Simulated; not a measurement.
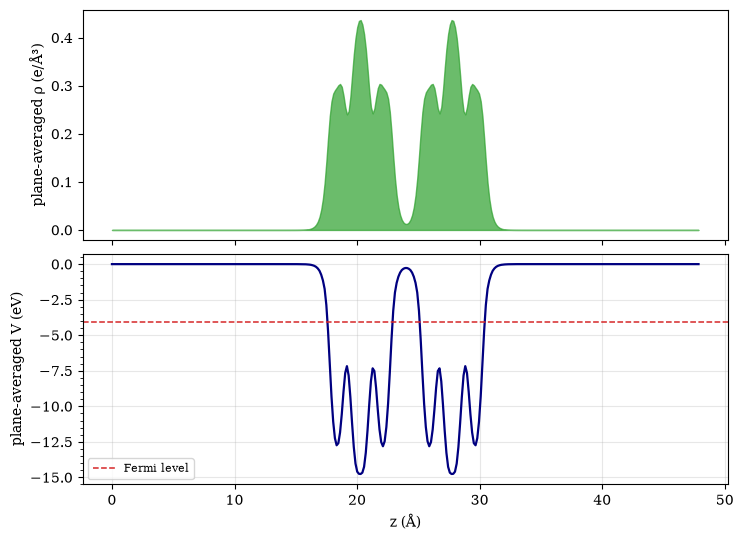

The picture shows: LaBr₂ (slab). Plane average of the electrostatic potential (local pseudopotential plus Hartree) felt by an electron and of the valence electron density across the slab.

Built by placing these elements on a known structure type.

These are results of an electronic-structure code, DFT PBE+D3(BJ), scalar-relativistic, plane waves, PAW, not measurements.

The density is the valence pseudo-density of a PAW calculation; it isn't the true density close to the nuclei.

How far below the vacuum level is the Fermi level?

The potential is flat in the vacuum, 4.04 eV above the Fermi level; this is the work function, the same on both faces.

How thick is the slab, and how wide the vacuum?

The outermost nuclei are 11.4 Å apart, in 6 atomic planes; the empty part of the cell is 36.6 Å wide.

Cost: the PBE+D3(BJ) relaxation behind this (6 atoms in its input) needed 1.7 min on 4 threads of Intel Xeon at 2.7 GHz, with a peak memory of 1.3 GiB. The host was shared with other jobs. The program was a development build.
